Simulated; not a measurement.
## Zr₉Si₈: density-of-states calculation

- system: Zr₉Si₈ (P1, 17 atoms in the cell)
- method: DFT PBE, scalar-relativistic, plane waves, PAW, no spin polarisation

The structure was built on a prototype by a generator; it need not be a known phase. It belongs to a series of runs on one base structure; here: 3 of 12 Zr atoms taken out at random, relaxed. Figures and captions count atoms from 1; the log counts them from 0 in places.

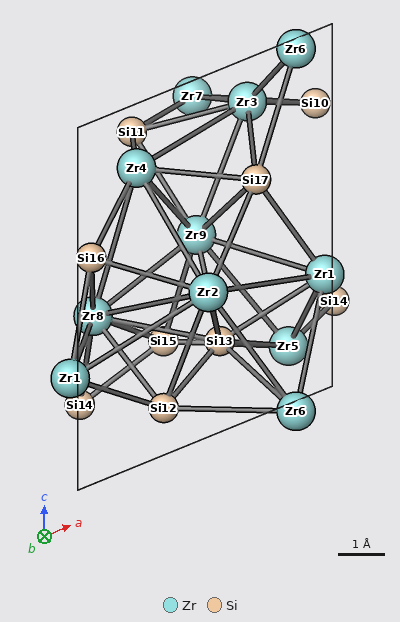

Figure 1. The input geometry (ball-and-stick view of the cell of the calculation, set on other vectors, along the b axis; atoms are numbered from 1 in the order of the input).

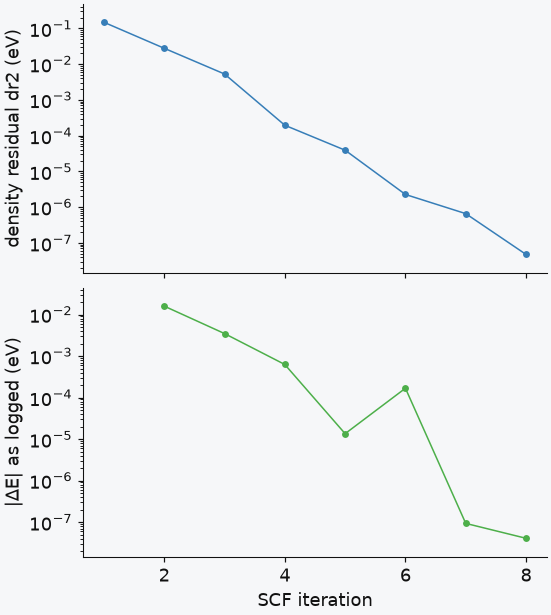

Figure 2. Convergence of the self-consistent field: density residual dr2 and size of the energy change against the SCF iteration. The residual falls at every step.

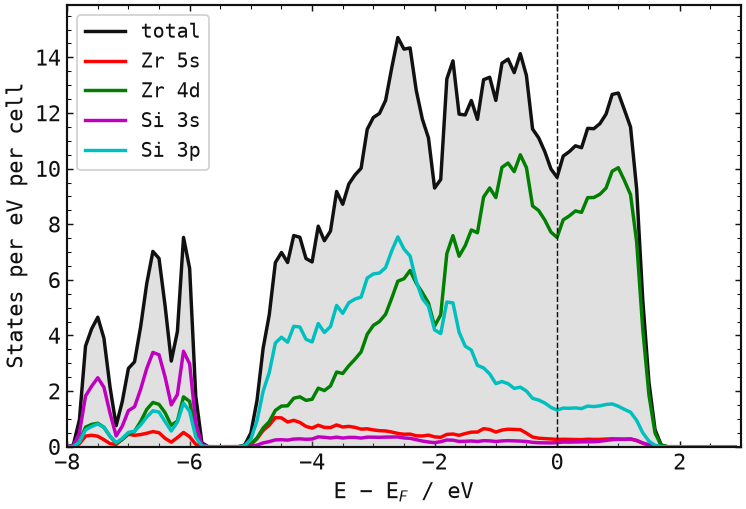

Figure 3. Density of states (projected on Löwdin-orthogonalised atomic shells), with energies from the Fermi level. There are states at the Fermi level: a metal at this level of theory.

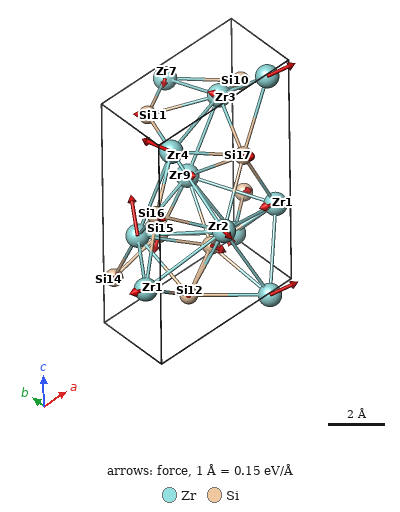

Figure 4. Forces on the atoms as red arrows (ball-and-stick view of the cell of the calculation, set on other vectors, seen slightly off an axis; atoms are numbered from 1 in the order of the input). The largest act on Zr8 (0.24 eV/Å); Zr4 (0.22 eV/Å); Zr6 (0.17 eV/Å); Si17 (0.15 eV/Å), among others. The geometry is not a stationary point of this energy.

The input that produced these results follows, with the program's output.

Input
```yaml
crystal:
  lattice:
    - [0.233761, -0.172285, 6.559401]
    - [-0.266999, -7.532375, 3.445732]
    - [6.935082, 0.297737, 3.504976]
  atoms:
    - { symbol: Zr, position: [0.5200184381, 0.316639588, 0.1926898214] }
    - { symbol: Zr, position: [0.0351430689, 0.3985186274, 0.0532401885] }
    - { symbol: Zr, position: [0.9896997588, 0.8809449591, 0.4632367088] }
    - { symbol: Zr, position: [0.6378155473, 0.8224092758, 0.3088548117] }
    - { symbol: Zr, position: [0.4071599915, 0.1602202004, 0.6047211446] }
    - { symbol: Zr, position: [0.1197957757, 0.9717431744, 0.0507258875] }
    - { symbol: Zr, position: [0.6781783559, 0.9580299317, 0.9130951934] }
    - { symbol: Zr, position: [0.9449955035, 0.4628406674, 0.5316427228] }
    - { symbol: Zr, position: [0.3883210966, 0.5705194338, 0.5751036679] }
    - { symbol: Si, position: [0.5736482574, 0.7997891658, 0.6932464937] }
    - { symbol: Si, position: [0.1797178153, 0.9278909057, 0.6797122294] }
    - { symbol: Si, position: [0.2479976096, 0.1298335227, 0.2843365707] }
    - { symbol: Si, position: [0.8031938592, 0.2513990322, 0.3873087182] }
    - { symbol: Si, position: [0.9212487674, 0.2333936145, 0.8372881549] }
    - { symbol: Si, position: [0.5578296597, 0.3143619842, 0.7909076239] }
    - { symbol: Si, position: [0.1439891901, 0.6261258819, 0.1769147961] }
    - { symbol: Si, position: [0.516163366, 0.6560533192, 0.1270806765] }
basis:
  ecutwfc: 420
kpoints:
  mp_grid: { grid: [5, 5, 5] }
hamiltonian:
  xc: pbe
scf:
  occupations: { method: gaussian, width: 0.1 }
  n_extra_bands: 8
output:
  forces: true
  stress: true
  eigenvalues: true
  populations: true
  dos:
    method: { smearing: { sigma: 0.1, scheme: gaussian } }
    projected: true
    de: 0.02
```

Command:
```bash
dft run input.yaml --threads 4 --pin off --max-ram 9216MiB --backend cpu --events-out ev --progress --plain --runs-dir out
```

The program's output
```
scf.n_extra_bands = 8 over 70 filled bands (N_el = 140.0): the run solves 78 bands
Engine: dft, x86_64-unknown-linux-gnu
Pseudopotentials: kind: paw
Pseudopotential: Zr, paw, valence charge 12, recommended cutoff 420 eV (normal), Zr.paw
Pseudopotential: Si, paw, valence charge 4, recommended cutoff 420 eV (normal), Si.paw
Functional definition: PBE
  parameter kappa = 0.804
  parameter beta = 0.06672455060314922
  exchange = pbe_x(kappa = kappa, mu = beta*pi^2/3)
  correlation = pbe_c(beta = beta)
Crystal: 17 atoms, lattice volume = 331.437 Å³
Basis set: ecut = 420 eV, 6455 PW (Γ), exchange–correlation on 90×120×108 points (8 copies of the dense FFT grid, shifted against one another)
Bands: 78, of which v1, the nominal top of the filled ones, is band 70 counted from 1 (69 counted from 0)
Symmetry: 1 space group operations
Space group: P1 (ITA 1), of the structure as read, at distance tolerance 6.9e-5 Å
k-points: 63 of 125 (time reversal used)
Non-local potential: Zr, projectors of the file, l = 0: 3, l = 1: 2, l = 2: 2, l = 3: 2
Non-local potential: Si, projectors of the file, l = 0: 2, l = 1: 2, l = 2: 2
PAW form: soft (Blöchl's): semilocal exchange-correlation on the pseudo side does not see the compensation charge
PAW one-centre angular grid: Zr, 590 points (default); XC on 64 Gauss nodes
PAW one-centre angular grid: Si, 110 points (default); XC on 64 Gauss nodes
Initial density: superposition of atomic densities (neutral atoms: chi_scale 0, normalization atom), corrected by the library's trained network
Initial wavefunctions: pseudopotential atomic-orbital guess
Functional: x = pbe(κ = 0.804, μ = 0.2195149727645171), c = pbe(β = 0.06672455060314922)
SCF iter   1: F=—  HF=-42749.897746 eV  |F-HF|=—  |Δ(HF+E_count)|=         —  Δρ=4.59e-3  dr2=1.49e-1  ethr=1.77e-3  ⟨swp⟩=6.3  Hψ=20524  notcnv=0
preconditioner: auto → Kerker (q_TF=auto, 2.363 Å⁻¹)  [metal: Δε(μ)=0.005 eV  Ē_g=4.282 eV  σ=0.100 eV  W_gap=0.03  n_scr=74 (ndim 8)  ℏωp=16.8 eV  f_vac=0.000  D(μ)=9.43/eV (n_scr^D=64)]
SCF iter   2: F=—  HF=-42749.881697 eV  |F-HF|=—  |Δ(HF+E_count)|=   1.60e-2  Δρ=2.48e-3  dr2=2.79e-2  ethr=1.06e-4  ⟨swp⟩=2.0  Hψ=6109  notcnv=0
SCF iter   3: F=—  HF=-42749.878207 eV  |F-HF|=—  |Δ(HF+E_count)|=   3.49e-3  Δρ=8.69e-4  dr2=5.32e-3  ethr=2.00e-5  ⟨swp⟩=2.8  Hψ=8733  notcnv=0
SCF iter   4: F=—  HF=-42749.877580 eV  |F-HF|=—  |Δ(HF+E_count)|=   6.27e-4  Δρ=1.87e-4  dr2=1.96e-4  ethr=3.80e-6  ⟨swp⟩=2.0  Hψ=6323  notcnv=0
SCF iter   5: F=—  HF=-42749.877566 eV  |F-HF|=—  |Δ(HF+E_count)|=   1.35e-5  Δρ=7.45e-5  dr2=3.93e-5  ethr=1.40e-7  ⟨swp⟩=2.0  Hψ=7076  notcnv=0
SCF iter   6: F=—  HF=-42749.877399 eV  |F-HF|=—  |Δ(HF+E_count)|=   1.68e-4  Δρ=2.03e-5  dr2=2.27e-6  ethr=2.81e-8  ⟨swp⟩=2.0  Hψ=6196  notcnv=0
SCF iter   7: F=—  HF=-42749.877399 eV  |F-HF|=—  |Δ(HF+E_count)|=   9.30e-8  Δρ=7.87e-6  dr2=6.61e-7  ethr=1.62e-9  ⟨swp⟩=2.0  Hψ=7138  notcnv=0
SCF iter   8: F=-42749.877399 eV  HF=-42749.877399 eV  |F-HF|=2.07e-8  |Δ(HF+E_count)|=   4.07e-8  Δρ=2.56e-6  dr2=4.77e-8  ethr=7.14e-11  ⟨swp⟩=8.9  Hψ=21659  notcnv=0
SCF 1 converged in 8 iterations: F = -42749.877399 eV  dr2 = 4.77e-8
  greatest PAW one-centre occupation: 0.996 electrons in one spin orbital (limit 2), on the Zr atom at site 2 (counted from 0), in its partial waves of l = 0
SCF converged after 8 iterations
Free energy (F): -42749.877399 eV
Harris-Foulkes:  -42749.877399 eV  (|F-HF|=2.07e-8)
Internal energy: -42749.829366 eV  (E = F + TS)
E sigma→0 (E₀):  -42749.853383 eV
Entropy (-TS):   -0.048033 eV (-2.825 meV/atom)
Fermi energy:    12.177213 eV
--- Per-component energies (eV) ---
  E_band       = -857.764751
  E_kinetic    = 3331.972185
  E_local      = -6858.204349  (includes V_loc(G=0)·N_el)
  E_nonlocal   = 924.253603
  E_hartree    = 2295.589247
  E_xc         = -1905.549731
  E_vxc        = -2104.750331  (∫ρ·V_xc dr)
  E_paw        = -30687.702306  (= ΣΔE_a)
  E_vpaw       = -742.210704  (= ΣTr[D̂ρ^β])
  E_aug_tail   = 0.000271  (compensation charges beyond the density's cutoff)
  E_ewald      = -9850.188287
  E_smearing   = -0.048033  (= −TS)
  E_closure    = -0.000000  (closes the sum)
  Σ components = -42749.877399   (vs F -42749.877399, Δ=0.00e0)
--- Forces (eV/Å), atoms counted from 1 ---
  atom   1  Zr     0.00603176    -0.03320367     0.11055388
  atom   2  Zr    -0.03501422     0.05553197    -0.00639402
  atom   3  Zr     0.03669300    -0.04348210     0.03966752
  atom   4  Zr     0.20580419    -0.07025478     0.00718180
  atom   5  Zr    -0.01959310     0.03571340     0.08166143
  atom   6  Zr    -0.07469599     0.00135077    -0.15458609
  atom   7  Zr    -0.00017482     0.04055569     0.03581215
  atom   8  Zr     0.09522198    -0.17923523    -0.12673667
  atom   9  Zr    -0.07812953    -0.00516926     0.00284624
  atom  10  Si    -0.00458557     0.01511120    -0.01932186
  atom  11  Si     0.05872514    -0.02887445     0.04939537
  atom  12  Si     0.01099420     0.01854504     0.00296472
  atom  13  Si    -0.01824338     0.07912989    -0.06567722
  atom  14  Si    -0.00227322     0.01736340    -0.06188805
  atom  15  Si     0.01887245     0.08755639     0.06931026
  atom  16  Si    -0.06008312     0.03221841    -0.00362859
  atom  17  Si    -0.13955818    -0.02283469     0.03883359
  max |Σ_I F_I| component: 2.20e-5 eV/Å
--- Stress (GPa, compression-positive) ---
        0.256847      -0.151205      -0.193400
       -0.151205      -0.330852      -0.091595
       -0.193400      -0.091595       0.318935
  P = ⅓ Tr σ = 0.0816 GPa (0.816 kbar)
--- Band table (eV; the first three rows and the last of 63) ---
  k-point 0: bands = ["-36.7879", "-36.7129", "-36.6497", "-36.5708", "-36.5611", "-36.3522", "-36.3164", "-36.2880", "-36.1663", "-14.9807", "-14.9591", "-14.9230", "-14.8831", "-14.8523", "-14.8345", "-14.8154", "-14.7954", "-14.7673", "-14.7272", "-14.7040", "-14.6828", "-14.6241", "-14.5814", "-14.5496", "-14.5170", "-14.4907", "-14.4670", "-14.4339", "-14.3848", "-14.3488", "-14.3106", "-14.2918", "-14.2447", "-14.2072", "-14.1593", "-14.0997", "1.4741", "3.0980", "3.2475", "3.4731", "4.8420", "5.5279", "5.8359", "6.0258", "7.1945", "7.6166", "7.9326", "8.3152", "8.5961", "8.7569", "8.9329", "9.1654", "9.4452", "9.5727", "9.7153", "9.9070", "10.0206", "10.0670", "10.4645", "10.6126", "10.6814", "10.7974", "10.9043", "10.9924", "11.1333", "11.3930", "11.4254", "11.7284", "12.0105", "12.0444", "12.3251", "12.4661", "12.5461", "12.7654", "13.0107", "13.1487", "13.2184", "13.4858"]
  k-point 1: bands = ["-36.7878", "-36.7129", "-36.6492", "-36.5708", "-36.5616", "-36.3524", "-36.3164", "-36.2877", "-36.1662", "-14.9780", "-14.9541", "-14.9165", "-14.8843", "-14.8575", "-14.8332", "-14.8150", "-14.8018", "-14.7652", "-14.7328", "-14.7078", "-14.6885", "-14.6246", "-14.5753", "-14.5433", "-14.5144", "-14.4905", "-14.4614", "-14.4442", "-14.3873", "-14.3320", "-14.3190", "-14.2940", "-14.2448", "-14.2054", "-14.1642", "-14.1011", "1.5734", "2.9261", "3.2009", "3.5473", "4.8399", "5.4927", "5.7504", "6.1179", "7.4005", "7.6117", "7.9425", "8.2792", "8.3727", "8.6323", "9.0487", "9.2516", "9.4589", "9.5807", "9.7037", "9.8184", "10.0023", "10.2463", "10.3908", "10.5474", "10.6616", "10.7757", "10.9751", "11.1313", "11.3428", "11.4130", "11.4961", "11.6954", "11.9308", "12.1027", "12.2522", "12.3512", "12.6164", "12.7862", "13.0124", "13.2034", "13.3028", "13.3967"]
  k-point 2: bands = ["-36.7878", "-36.7129", "-36.6485", "-36.5708", "-36.5625", "-36.3528", "-36.3164", "-36.2873", "-36.1661", "-14.9715", "-14.9524", "-14.9042", "-14.8800", "-14.8620", "-14.8346", "-14.8218", "-14.8082", "-14.7632", "-14.7388", "-14.7183", "-14.6923", "-14.6220", "-14.5676", "-14.5392", "-14.5091", "-14.4949", "-14.4558", "-14.4499", "-14.3846", "-14.3372", "-14.3071", "-14.2974", "-14.2451", "-14.2062", "-14.1707", "-14.1032", "1.8033", "2.5828", "3.1829", "3.6109", "4.8365", "5.4605", "5.6603", "6.2191", "7.5532", "7.7222", "7.8439", "8.1177", "8.3827", "8.7361", "9.0720", "9.2971", "9.3863", "9.5868", "9.7102", "9.7537", "9.8206", "10.2251", "10.3791", "10.5512", "10.7688", "10.8835", "11.0256", "11.1902", "11.4143", "11.5244", "11.7193", "11.7828", "11.8299", "12.0837", "12.1771", "12.4680", "12.6529", "12.8079", "12.9967", "13.1247", "13.2465", "13.4232"]
  k-point 62: bands = ["-36.7871", "-36.7127", "-36.6474", "-36.5716", "-36.5637", "-36.3514", "-36.3166", "-36.2889", "-36.1660", "-14.9688", "-14.9410", "-14.9117", "-14.8683", "-14.8324", "-14.8109", "-14.7987", "-14.7897", "-14.7645", "-14.7227", "-14.7106", "-14.6840", "-14.6336", "-14.5950", "-14.5682", "-14.5145", "-14.5030", "-14.4843", "-14.4562", "-14.3931", "-14.3693", "-14.3156", "-14.2947", "-14.2457", "-14.1996", "-14.1643", "-14.1052", "2.1231", "2.7149", "3.0143", "3.4606", "4.4605", "5.1947", "5.7097", "6.0711", "7.5977", "7.9495", "8.2209", "8.4922", "8.7232", "8.8476", "8.9752", "9.3229", "9.4579", "9.5114", "9.6191", "9.7971", "9.8886", "9.9918", "10.3442", "10.4533", "10.6380", "10.7890", "10.8915", "11.0741", "11.2634", "11.3928", "11.4329", "11.6201", "11.8655", "12.0330", "12.1822", "12.4583", "12.7118", "12.8558", "12.9294", "13.1624", "13.4554", "13.6474"]
--- Löwdin populations: 17 sites ---
  site symbol       q [e]
     0     Zr     11.7477
     1     Zr     11.6449
     2     Zr     11.7238
     3     Zr     11.7668
     4     Zr     11.7987
     5     Zr     11.6788
     6     Zr     11.6373
     7     Zr     11.6171
     8     Zr     11.6232
     9     Si      4.2710
    10     Si      4.1556
    11     Si      4.2544
    12     Si      4.2177
    13     Si      4.1840
    14     Si      4.1941
    15     Si      4.2432
    16     Si      4.2501
  spilling = 0.007082 (of n_electrons = 140.000000)
```

File populations.tsv
```
# site	symbol	l	j	q
# orbitals = lowdin
# n_electrons = 140.000000
# spilling = 0.007082
0	Zr	0_4S	-	1.930565
0	Zr	0_5S	-	0.532674
0	Zr	1_4P	-	5.975088
0	Zr	2_4D	-	3.309348
1	Zr	0_4S	-	1.942768
1	Zr	0_5S	-	0.510279
1	Zr	1_4P	-	5.980118
1	Zr	2_4D	-	3.211768
2	Zr	0_4S	-	1.932329
2	Zr	0_5S	-	0.563468
2	Zr	1_4P	-	5.972054
2	Zr	2_4D	-	3.255935
3	Zr	0_4S	-	1.931993
3	Zr	0_5S	-	0.566979
3	Zr	1_4P	-	5.972674
3	Zr	2_4D	-	3.295178
4	Zr	0_4S	-	1.931339
4	Zr	0_5S	-	0.560982
4	Zr	1_4P	-	5.975653
4	Zr	2_4D	-	3.330752
5	Zr	0_4S	-	1.941141
5	Zr	0_5S	-	0.536231
5	Zr	1_4P	-	5.978564
5	Zr	2_4D	-	3.222905
6	Zr	0_4S	-	1.942290
6	Zr	0_5S	-	0.552643
6	Zr	1_4P	-	5.977598
6	Zr	2_4D	-	3.164791
7	Zr	0_4S	-	1.943189
7	Zr	0_5S	-	0.573942
7	Zr	1_4P	-	5.980680
7	Zr	2_4D	-	3.119300
8	Zr	0_4S	-	1.942856
8	Zr	0_5S	-	0.617180
8	Zr	1_4P	-	5.977318
8	Zr	2_4D	-	3.085868
9	Si	0_3S	-	1.272706
9	Si	1_3P	-	2.998273
10	Si	0_3S	-	1.199607
10	Si	1_3P	-	2.955997
11	Si	0_3S	-	1.247785
11	Si	1_3P	-	3.006593
12	Si	0_3S	-	1.211554
12	Si	1_3P	-	3.006150
13	Si	0_3S	-	1.215522
13	Si	1_3P	-	2.968522
14	Si	0_3S	-	1.280118
14	Si	1_3P	-	2.914020
15	Si	0_3S	-	1.260820
15	Si	1_3P	-	2.982371
16	Si	0_3S	-	1.316967
16	Si	1_3P	-	2.933133
```

Key numbers

| quantity | value |
| --- | --- |
| outcome | converged |
| space group (tolerance 0.01 Å) | P1 (1) |
| electrons treated | 140 |
| free energy | −42749.8774 eV |
| Fermi energy | 12.177 eV |
| gap on the k-point mesh | none (metallic) |
| pressure | 0.08 GPa |
| largest force (length of the vector) | 0.239 eV/Å |
| hardware | 4 threads of Intel Xeon (Granite Rapids), 192 GiB of memory available, shared host |
| wall time | 38 s (CPU time 2.4 min) |
| peak memory | 1.6 GiB |
